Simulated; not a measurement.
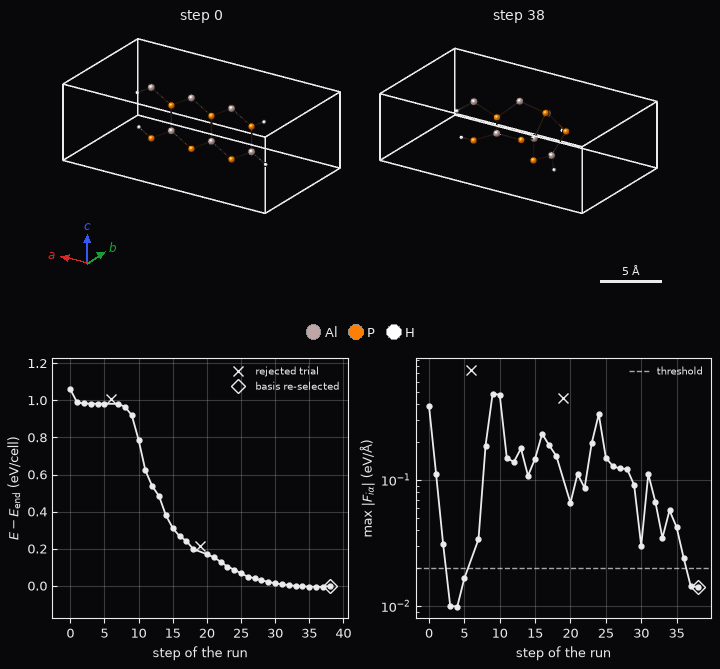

First and last geometry of a relaxation of a wire of composition Al₃P₃H₂, with the history of the run. A ball-and-stick model of the cell of the calculation, with the vacuum cut short, seen from a free direction.

Case: armchair ribbon, 6 formula units a period, edges capped with H.

Level of theory: DFT PBE, scalar-relativistic, plane waves, PAW. (plane-wave cutoff 420 eV; k-point mesh 1 × 1 × 5; occupations gaussian; smearing width 0.05 eV; no spin polarisation; cell relaxed at fixed a, b, alpha, beta, gamma; force threshold 0.02 eV/Å; at most 45 steps)

**Read the history and describe the run.**

It converged. Over 35 accepted moves (38 points after the start) the energy falls by 1.059 eV per cell of the calculation. Largest force component: 0.39 eV/Å at the start, 0.014 eV/Å at the end. The line search rejected the trial steps at points 6, 19 of the run, counted from 0. At 1 point the geometry stayed and the basis and grid were re-selected for the new cell (energy shift of 5.7 meV per cell of the calculation at most each time). The largest moves relative to the structure's centre, 2.47 Å, are those of H atoms. Largest moves by element: H 2.47 Å, P 2.25 Å, Al 1.40 Å. Along the periodic axis the drawn cell goes c 6.823 → 5.966 Å (−12.6 %). Among the contacts that change: Al–P 2.274 → 2.329 Å, Al–P 2.274 → 2.307 Å, H–P 1.420 → 1.433 Å, Al–H 1.600 → 1.593 Å. Bond angles that change, for instance: Al–P–Al 120.0° → 89.8°, Al–P–Al 120.0° → 90.8°, Al–P–H 120.0° → 94.0°. Cost: 2.4 min on 4 threads of AMD EPYC 9R45 96-Core Processor (Zen 5), with other jobs on the host, peak memory 1.4 GiB.
